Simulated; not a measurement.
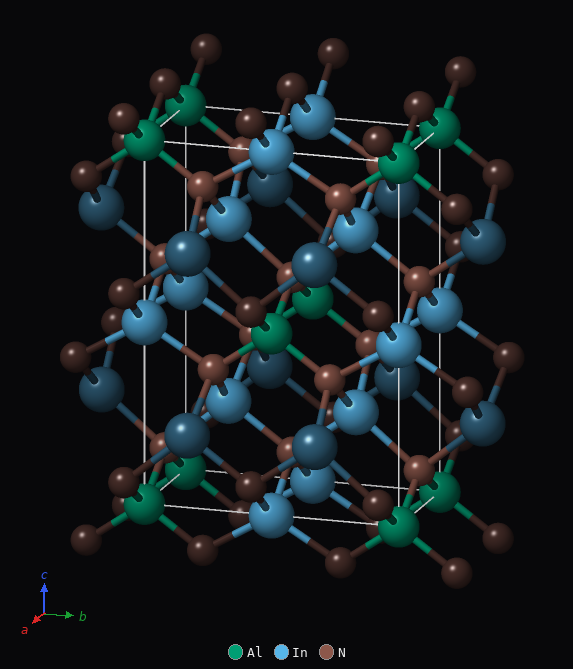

The image is a ball-and-stick drawing of a crystal, viewed slightly off an axis. The edges of the conventional unit cell are marked. The bonded neighbours beyond the faces are included, in fainter colours.

AlIn3N4, space group Amm2 (No. 38), a = 3.41 Å, b = 6.86 Å, c = 9.71 Å, α = 90.00°, β = 90.00°, γ = 90.00°.

Results below were computed with difference of finished runs, DFT, r2SCAN, plane waves, PAW; the settings were an energy cutoff of 500 eV.

### How large a gap does the method give, if there is one?

A semiconductor at this level, with a gap of 0.53 eV.

Its origin is a structure type filled with these elements by a generator (whether the compound takes this form wasn't checked). Earlier steps of the study, as a rule a relaxation of our own, may have changed the cell and positions, so they can lie some per cent off the listed ones. A calculation with the program used it as input.
